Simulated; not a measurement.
Sb (Fd-3m, No. 227): the geometry given to an electronic-structure calculation, possibly off equilibrium; the starting structure was generated, so it need not be a known form of this composition.

```
Sb
1.0
     6.99695    0.00000    0.00000
     0.00000    6.99695    0.00000
     0.00000    0.00000    6.99695
Sb
8
Direct
  0.75000 0.75000 0.75000
  0.00000 0.50000 0.00000
  0.75000 0.25000 0.25000
  0.00000 0.00000 0.50000
  0.25000 0.75000 0.25000
  0.50000 0.50000 0.50000
  0.25000 0.25000 0.75000
  0.50000 0.00000 0.00000
```

**What will a HAADF-like image along [210] show? Simulated incoherent Z contrast: every atom adds Z^1.7 spread by a probe of 0.83 Å full width; channelling and multiple scattering are left out. The display is stretched by a gamma of 0.65; percentages refer to the linear signal.**

The columns repeat on a centred rectangular net of 1.56 × 3.50 Å (plane group c2mm). All columns are alike (Sb). The shortest distance between visible columns is 1.56 Å in projection. Along the beam the structure repeats every 15.65 Å (by the cell; the image doesn't show it).

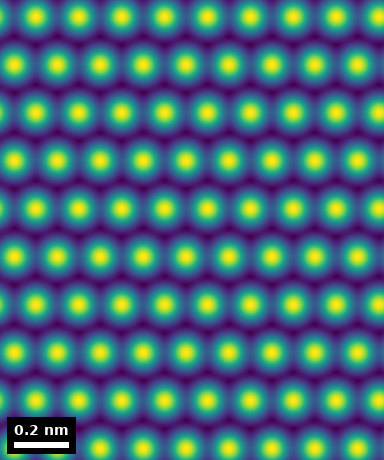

The simulated image.

The calculation behind this (2 atoms in its input) took 8.4 s (wall time) on one thread of Intel Xeon Platinum 8259CL (Skylake/Cascade Lake). The command was `dft run input.yaml --threads 1 --pin off --max-ram 3584MiB --backend cpu --events-out ev --progress --plain --runs-dir out`. The host was shared, and the program was a development build.
